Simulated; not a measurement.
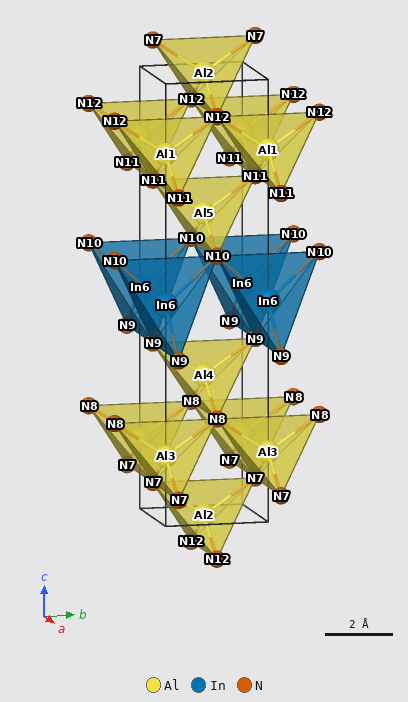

Figure 1. The structure as given in the input (polyhedral view of the cell of the calculation, seen slightly off an axis; polyhedra are completed across the faces of the cell; atoms are numbered from 1 in the order of the input). An atom can appear more than once, as a periodic image.

## Mending a geometry relaxation on Al5InN6

System: Al5InN6 (P-4m2, 12 atoms in the cell).
Method of run A: DFT, PBE, plane waves, PAW.

The structure was made by a generator, so it may or may not be a known phase. Text and figures count atoms from 1; the logs count them from 0 in places.

**Input file, run A**
```yaml
crystal:
  lattice:
    - [3.1847761, 0.0, 0.0]
    - [0.0, 3.1847761, 0.0]
    - [0.0, 0.0, 13.5459636]
  atoms:
    - { symbol: Al, position: [0.0, 0.0, 0.841653] }
    - { symbol: Al, position: [0.5, 0.5, 0.0] }
    - { symbol: Al, position: [0.0, 0.0, 0.158347] }
    - { symbol: Al, position: [0.5, 0.5, 0.316914] }
    - { symbol: Al, position: [0.5, 0.5, 0.683086] }
    - { symbol: In, position: [0.0, 0.0, 0.5] }
    - { symbol: "N", position: [0.5, 0.0, 0.079172] }
    - { symbol: "N", position: [0.0, 0.5, 0.237553] }
    - { symbol: "N", position: [0.5, 0.0, 0.3942] }
    - { symbol: "N", position: [0.0, 0.5, 0.6058] }
    - { symbol: "N", position: [0.5, 0.0, 0.762447] }
    - { symbol: "N", position: [0.0, 0.5, 0.920828] }
basis:
  ecutwfc: 420
kpoints:
  mp_grid: { grid: [8, 8, 2] }
hamiltonian:
  xc: pbe
scf:
  max_iter: 75
output:
  forces: true
  eigenvalues: true
  stress: true
relax:
  adjacent_minimum: "off"
  f_tol: 0.001
  max_steps: 60
  cell: { stress_tol: 0.01 }
```

Launched with:
```bash
dft run input.yaml --threads 4 --pin off --max-ram 8192MiB --backend cpu --events-out ev --progress --plain --runs-dir out
```

Hardware: 4 threads of Intel Xeon @ 2.50GHz (Skylake/Cascade Lake), 128 GiB of memory available, shared host.

**Output (run A)**
```
Error: YAML parse error: `scf.occupations.method` is required: fixed only where the cell keeps a band gap throughout the run, explicit beside scf.occupations.values (under evaluate: without them), else a smearing such as fermi_dirac (scf.occupations.width is optional; its entry in the input reference gives the default)
```

**What went wrong, and how is the input to be mended?**

A setting was made wrong on purpose: no occupation method (`scf.occupations`). The program refused the input: “YAML parse error: `scf.occupations.method` is required: fixed only where the cell keeps a band gap throughout the run, explicit beside scf.occupations.values (under evaluate: without them), else a smearing such as fermi_dirac (scf.occupations.width is optional; its entry in the input reference gives the default)”

A run of the same system that converges differs from this input as follows (lines with − go, lines with + come):
```diff
-  max_iter: 75
+  occupations: { method: fixed }
```

**Output, shortened to warnings, some set-up lines, iterations and results (run B)**
```
Basis set: ecut = 420 eV, 2693 PW (Γ), exchange–correlation on 48×48×192 points (8 copies of the dense FFT grid, shifted against one another)
Symmetry: 8 space group operations
k-points: 30 of 128
Initial density: superposition of atomic densities (neutral atoms: chi_scale 0, normalization atom), corrected by the library's trained network
[...]
SCF iter   1: F=—  HF=-10602.208223 eV  |F-HF|=—  |Δ(HF+E_count)|=         —  Δρ=1.17e-3  dr2=1.72e-3  ethr=1.77e-3  ⟨swp⟩=4.9  Hψ=4626  notcnv=0  defer=278
SCF iter   2: F=—  HF=-10602.208659 eV  |F-HF|=—  |Δ(HF+E_count)|=   4.37e-4  Δρ=6.04e-4  dr2=3.84e-4  ethr=2.97e-6  ⟨swp⟩=2.2  Hψ=2388  notcnv=0  defer=300
SCF iter   3: F=—  HF=-10602.208894 eV  |F-HF|=—  |Δ(HF+E_count)|=   2.35e-4  Δρ=2.29e-4  dr2=7.38e-5  ethr=6.62e-7  ⟨swp⟩=2.0  Hψ=1607  notcnv=0  defer=298
SCF iter   4: F=—  HF=-10602.208982 eV  |F-HF|=—  |Δ(HF+E_count)|=   8.79e-5  Δρ=5.77e-5  dr2=5.21e-6  ethr=1.27e-7  ⟨swp⟩=2.1  Hψ=1583  notcnv=0  defer=244
SCF iter   5: F=—  HF=-10602.208984 eV  |F-HF|=—  |Δ(HF+E_count)|=   1.77e-6  Δρ=2.63e-5  dr2=1.20e-6  ethr=8.98e-9  ⟨swp⟩=2.0  Hψ=1588  notcnv=0  defer=246
[... 12 lines ...]
SCF iter   4: F=—  HF=-10602.208980 eV  |F-HF|=—  |Δ(HF+E_count)|=  1.55e-10  Δρ=3.20e-7  dr2=1.04e-10  ethr=1.00e-12  ⟨swp⟩=2.0  Hψ=1604  notcnv=0  defer=276
SCF iter   5: F=—  HF=-10602.208980 eV  |F-HF|=—  |Δ(HF+E_count)|=  4.55e-11  Δρ=6.14e-8  dr2=4.89e-12  ethr=1.00e-12  ⟨swp⟩=17.1  Hψ=8807  notcnv=0
SCF iter   6: F=-10602.208980 eV  HF=-10602.208980 eV  |F-HF|=1.82e-12  |Δ(HF+E_count)|=    0.00e0  Δρ=2.45e-8  dr2=5.07e-13  ethr=1.00e-12  ⟨swp⟩=5.0  Hψ=4204  notcnv=0
SCF 3 converged in 6 iterations: F = -10602.208980 eV  dr2 = 5.07e-13
relax step   3: F+E_penalty+E_count = -10602.20897977 eV  Δ(F+E_penalty+E_count) = +2.242e-5 eV  max|allowed force component| = 9.140e-4 eV/Å  Δτ_max = 0.0000 Å  P = -0.003 …
basis re-selected at this cell: Δ(F+E_penalty+E_count) = +2.242e-5 eV, ΔP = -0.000 GPa vs the last step (what re-selecting the basis moved, of the pressure what is left beyond the Pulay correction that the steps carried, after the strain that the cell walked since its last selection, with what the …
SCF converged after 6 iterations
Free energy (F): -10602.208980 eV
Harris-Foulkes:  -10602.208980 eV  (|F-HF|=1.82e-12)
Internal energy: -10602.208980 eV  (E = F + TS)
E sigma→0 (E₀):  -10602.208980 eV
Fermi energy:    7.690919 eV
--- Per-component energies (eV) ---
  E_band       = 58.685190
  E_kinetic    = 1163.995768
  E_local      = -3202.430413  (includes V_loc(G=0)·N_el)
  E_nonlocal   = 690.927420
  E_hartree    = 1280.034495
  E_xc         = -781.702083
  E_vxc        = -712.030951  (∫ρ·V_xc dr)
  E_paw        = -7259.645665  (= ΣΔE_a)
  E_vpaw       = -441.846215  (= ΣTr[D̂ρ^β])
  E_aug_tail   = 0.000606  (compensation charges beyond the density's cutoff)
  E_ewald      = -2493.389107
  E_smearing   = -0.000000  (= −TS)
  E_closure    = 0.000000  (closes the sum)
  Σ components = -10602.208980   (vs F -10602.208980, Δ=0.00e0)
--- Forces (eV/Å), atoms counted from 1 ---
  atom   1  Al    -0.00000000     0.00000000    -0.00004747
  atom   2  Al    -0.00000000     0.00000000    -0.00000000
  atom   3  Al    -0.00000000     0.00000000     0.00004747
  atom   4  Al    -0.00000000     0.00000000     0.00052778
  atom   5  Al    -0.00000000     0.00000000    -0.00052778
  atom   6  In     0.00000000     0.00000000    -0.00000000
  atom   7  N      0.00000000     0.00000000    -0.00008182
  atom   8  N      0.00000000     0.00000000    -0.00010798
  atom   9  N      0.00000000     0.00000000    -0.00091402
  atom  10  N      0.00000000     0.00000000     0.00091402
  atom  11  N      0.00000000     0.00000000     0.00010798
  atom  12  N      0.00000000     0.00000000     0.00008182
  max |Σ_I F_I| component: 6.84e-16 eV/Å
--- Stress (GPa, compression-positive) ---
       -0.003372       0.000000      -0.000000
        0.000000      -0.003372       0.000000
       -0.000000       0.000000      -0.003185
  P = ⅓ Tr σ = -0.0033 GPa (-0.033 kbar)
--- Relaxed structure (2 steps of the walk, 2 accepted, 1 SCFs on fresh bases) ---
[...]
```

**The two runs side by side**

| quantity | run A | run B |
| --- | --- | --- |
| outcome | refused | converged |
| free energy per atom (eV) | – | −883.5174 |
| gap on the mesh (eV) | – | 2.18 |
| pressure (GPa) | – | 0.00 |
| volume per atom (Å³) | – | 11.45 |
| largest force (eV/Å) | – | 0.001 |
| SCF iterations | – | 16 |
| irreducible k-points | – | 30 |
